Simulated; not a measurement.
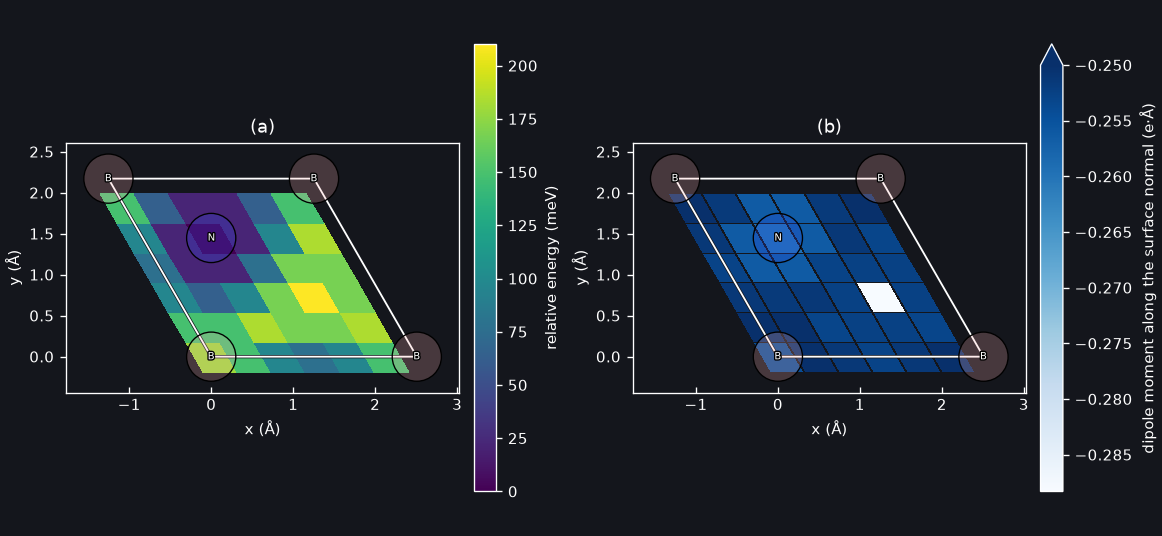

Cl on a two-dimensional sheet of BN of the honeycomb type (8 atoms of substrate and one adsorbate in a 2 × 2 cell). 
- Cl is moved over the surface cell; relaxed at each place: the height of the adsorbate's atoms; substrate rigid; the origin of the map has the adsorbate above B1.
- Places are given modulo a cell vector. The map is drawn in real space over the plane of the surface.
- Grid: 6 × 6 points; 10 points were computed and 26 follow by symmetry.
- Places are given in fractions of the 1 × 1 surface cell.
- Energies: meV, counted from the lowest grid point.
- Theory: DFT PBE+D3(BJ), scalar-relativistic, plane waves, PAW. Settings: cutoff 420 eV, k-mesh 6×6×1, gaussian smearing 0.05 eV, spin-polarised.

Panel (a) is the energy; panel (b) is the computed dipole moment along the surface normal, in e·Å.

Drawn: one coloured cell a grid point, labelled circles for the atoms of the top layer, the outline of one cell of the plane.

How does the dipole moment along the surface normal vary over the map, and what is it at the lowest grid point?

It runs from −0.29 e·Å at a sixfold hollow (B–B–B–N–N–N), (4/6, 2/6) of the cell vectors to −0.25 e·Å at (0/6, 1/6) of the cell vectors [nearest 1 B at 2.73 Å]. At the lowest grid point, the top site over a surface N atom, (2/6, 4/6) of the cell vectors, it is −0.26 e·Å.

| second ↓, first → | 0/6 | 1/6 | 2/6 | 3/6 | 4/6 | 5/6 |
| --- | --- | --- | --- | --- | --- | --- |
| 5/6 | −0.25 | −0.25 | −0.26 | −0.26 | −0.25 | −0.25 |
| 4/6 | −0.25 | −0.26 | −0.26 | −0.26 | −0.25 | −0.25 |
| 3/6 | −0.25 | −0.26 | −0.26 | −0.25 | −0.25 | −0.25 |
| 2/6 | −0.25 | −0.25 | −0.25 | −0.25 | −0.29 | −0.25 |
| 1/6 | −0.25 | −0.25 | −0.25 | −0.25 | −0.25 | −0.25 |
| 0/6 | −0.25 | −0.25 | −0.25 | −0.25 | −0.25 | −0.25 |

PAW datasets: the set soft_1.

Timing: the run behind this (9 atoms in its input) needed 26 min of wall time on one thread of Arm Neoverse V1. Launch command: `dft run input.yaml --threads 1 --pin off --max-ram 3072MiB --backend cpu --events-out ev --progress --plain --runs-dir out`. The host was shared with other jobs. The program was a development build.
